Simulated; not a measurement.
**Ti: density, localisation and related maps**

```yaml
crystal:
  lattice:
    - [6.11769, 0.00000, 0.00000]
    - [0.00000, 6.11769, 0.00000]
    - [0.00000, 0.00000, 6.11769]
  atoms:
    - { symbol: Ti, position: [0.75000, 0.25000, 0.25000] }
    - { symbol: Ti, position: [0.25000, 0.75000, 0.25000] }
    - { symbol: Ti, position: [0.25000, 0.25000, 0.75000] }
    - { symbol: Ti, position: [0.75000, 0.75000, 0.75000] }
    - { symbol: Ti, position: [0.50000, 0.00000, 0.00000] }
    - { symbol: Ti, position: [0.00000, 0.50000, 0.00000] }
    - { symbol: Ti, position: [0.00000, 0.00000, 0.50000] }
    - { symbol: Ti, position: [0.50000, 0.50000, 0.50000] }
```

Space group Fd-3m; set up as Ti, diamond; a generated structure, not necessarily the stable one; a base cell at its own volume; spin-polarised.

These are results of DFT, r2SCAN, plane waves (500 eV) with PAW, scalar-relativistic, not measurements.

In a PAW calculation such maps are meaningful between the atoms, not at the nuclei.

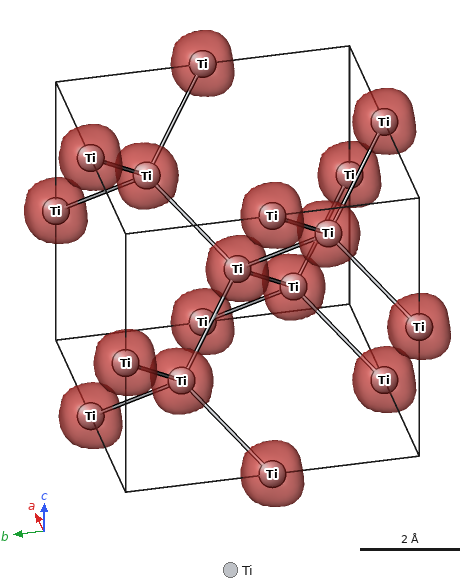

Figure 1. Isosurfaces of the magnetisation density (up minus down) at +0.4 (red) and −0.4 e/Å³ (blue), seen at an oblique angle. Sticks mark near contacts.

Q: Where is the spin, and how is it ordered?

A: The largest spin moments sit on Ti: +1.9 μB (×8) in one cell of 8 atoms: parallel moments (a ferromagnetic arrangement) in this solution. The cell of the calculation (2 atoms) carries 5.5 μB of net spin moment. Only one sign reaches the isovalue.

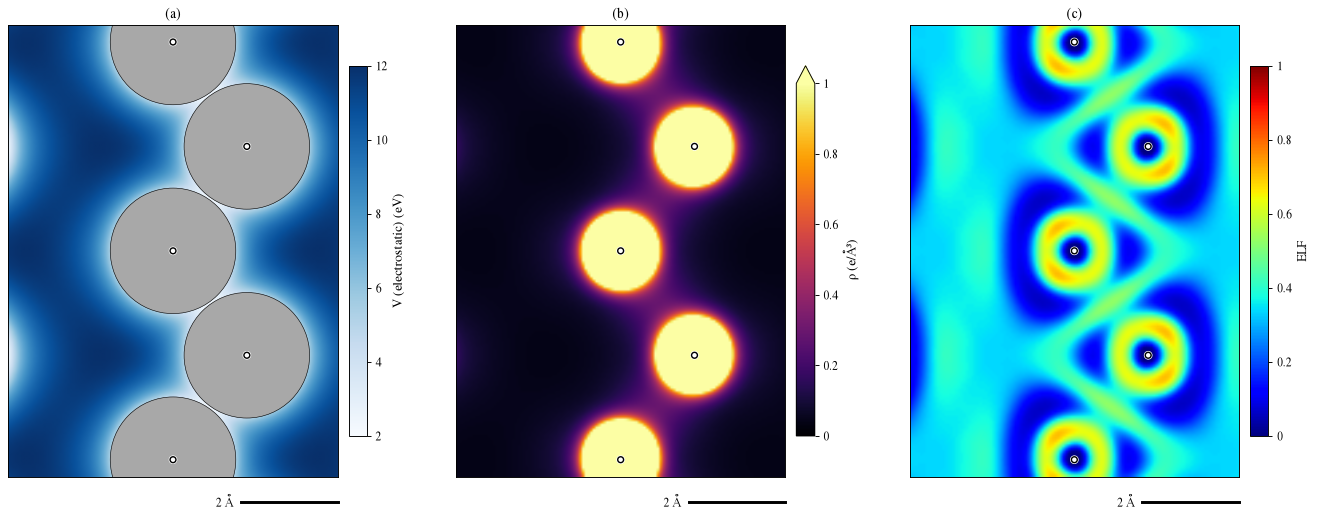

Figure 2. (a) electrostatic potential energy of an electron; (b) valence pseudo-density; (c) ELF on the (101) plane of the conventional cell. Circles mark the nuclei in the plane (Ti). Grey discs cover the atomic cores in the potential map.

Q: Read the bonding off the picture.

A:
- Atoms in the plane: Ti.
- Ti–Ti (2.65 Å): ρ is about 0.29 e/Å³ halfway; the ELF reaches about 0.50 near the midpoint.
- Between the atoms the lowest density in this plane is 0.04 e/Å³.
- The features right at Ti lie inside the PAW spheres, where the map follows smoothed inner orbitals and isn't to be read closely.
- Outside the cores the potential energy rises away from the atoms and is highest about 2.6 Å from the nearest atoms; its zero is arbitrary.

Q: Does the calculation make it a metal, or give it a gap?

A: It is metallic or semimetallic at this level of theory: no gap opens.

A run of the r2SCAN equation of state behind this (2 atoms in its input) needed 28 s (wall time) on 2 threads of AMD EPYC 7571, with a peak memory of 0.55 GiB. Command: `dft run input.yaml --threads 2 --pin off --max-ram 6144MiB --backend cpu --events-out ev --progress --plain --runs-dir out`. The host was shared with other jobs. The program was a development build.
